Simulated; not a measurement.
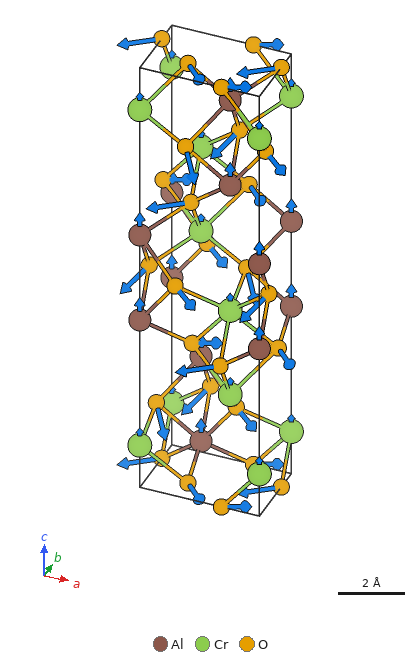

One vibrational mode of solid AlCrO3 (a generated structure) at the zone centre. The blue arrows are the displacements of the atoms (eigenvector over the root of the mass), of arbitrary overall length and sign. A ball-and-stick model of the conventional cell (3 times the calculation's cell), seen slightly off an axis. Lengths and directions refer to the drawn axes.

Method: DFT PBE, scalar-relativistic, plane waves, PAW.

Input file:
```yaml
crystal:
  lattice:
    - [2.4567927475, 1.4184299541, 4.46819691]
    - [-2.4567927475, 1.4184299541, 4.46819691]
    - [0.0, -2.8368599082, 4.46819691]
  atoms:
    - { symbol: Al, position: [0.3987563416, 0.3987563416, 0.3987563416] }
    - { symbol: Al, position: [0.6012436584, 0.6012436584, 0.6012436584] }
    - { symbol: Cr, position: [0.1002082296, 0.1002082296, 0.1002082296], spin: 2.62 }
    - { symbol: Cr, position: [0.8997917704, 0.8997917704, 0.8997917704], spin: 2.62 }
    - { symbol: O, position: [0.3171250951, 0.0, 0.6828749049] }
    - { symbol: O, position: [0.0, 0.6828749049, 0.3171250951] }
    - { symbol: O, position: [0.6828749049, 0.3171250951, 0.0] }
    - { symbol: O, position: [0.2051583653, 0.5, 0.7948416347] }
    - { symbol: O, position: [0.7948416347, 0.2051583653, 0.5] }
    - { symbol: O, position: [0.5, 0.7948416347, 0.2051583653] }
basis:
  ecutwfc: 420
kpoints:
  mp_grid: { grid: [6, 6, 6] }
hamiltonian:
  xc: pbe
scf:
  occupations: { method: gaussian, width: 0.02 }
output:
  eigenvalues: true
  populations: true
magnetization:
  spin_polarized: true
phonons:
  method: dfpt
  dielectric: true
  rigid_motions: translations
  eigenvectors: true
  qmesh: [2, 2, 2]
  temperatures: { t_max: 1000, t_step: 100 }
  qpath:
    path:
      - [[0.0, 0.0, 0.0], [0.5, 0.5, 0.5], [0.76615025, 0.23384975, 0.5]]
      - [[0.5, -0.23384975, 0.23384975], [0.5, 0.0, 0.0], [0.0, 0.0, 0.0], [0.36692487, -0.36692487, 0.0]]
      - [[0.63307513, 0.0, 0.36692487], [0.5, 0.0, 0.5], [0.0, 0.0, 0.0]]
    npoints: 8
```

Launched with:
```bash
dft run input.yaml --threads 4 --pin off --max-ram 8192MiB --backend cpu --events-out ev --progress --plain --runs-dir out
```

Frequencies are those without the non-analytic (LO–TO) term.

**Give the symmetry, activity and frequency of this mode.**

This is the A₂ mode at 63.8 meV, optical level 13 of 18, counted from below, infrared-active by symmetry. It stretches the shortest Al–O bonds (1.89 Å); the kinetic energy is shared as O 88 %, Al 7 %, Cr 5 %. Its infrared intensity is 31 (D/Å)²/amu.

The PBE phonon run behind this took 13 min of wall time on 4 threads of Intel Xeon 6975P-C (Granite Rapids), with a peak memory of 3.3 GiB. The host was shared, and the program was a development build.
